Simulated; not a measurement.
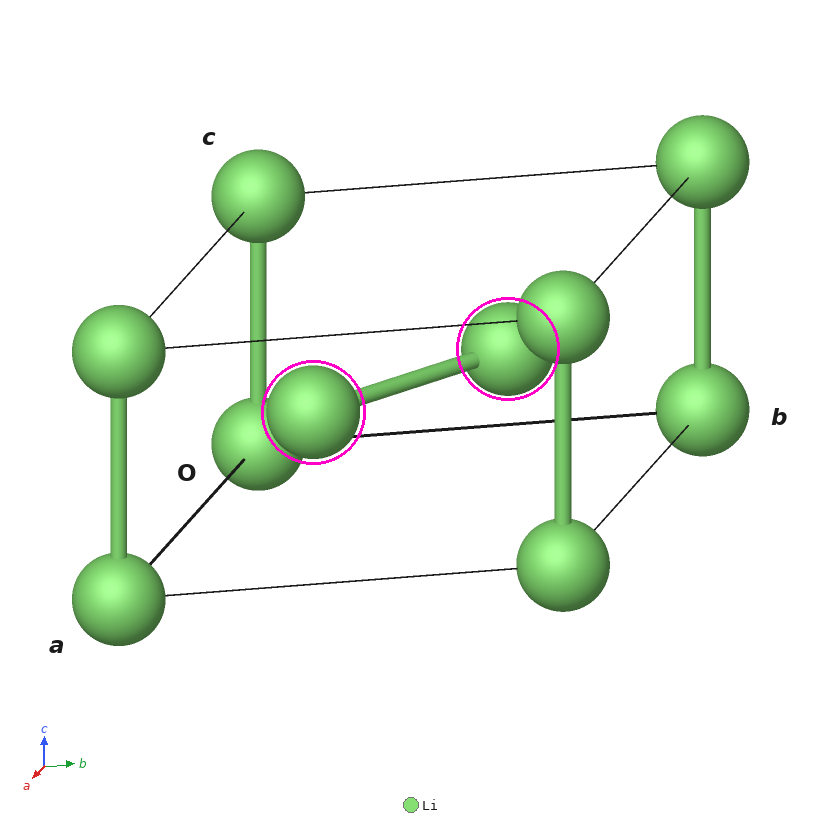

For Li, coordinates from a relaxation with DFT, LDA (PW92), plane waves (420 eV) with PAW, scalar-relativistic; the starting structure was generated, so it need not be a known form of this composition: one unit cell; the ringed atoms, with their copies on corners, edges and faces, form one crystallographic orbit. Symmetry computed with spglib at a tolerance of 0.002 Å; standard conventional cell.

a = 4.828 Å, b = 4.828 Å, c = 2.818 Å, α = 90.00°, β = 90.00°, γ = 120.00°; space group P6/mmm (No. 191).

**Which Wyckoff position do the ringed atoms fill?**

Li on 2d, site symmetry -6m2: 24 operations a cell over 12 that keep the site give 2 atoms, with 0 free parameters.

**List their coordinates.**

(1/3, 2/3, 1/2); (2/3, 1/3, 1/2).

The run behind this (3 atoms in its input) took 3.1 s on 2 threads of Arm Neoverse V2. The host was shared with other jobs. The program was a development build.
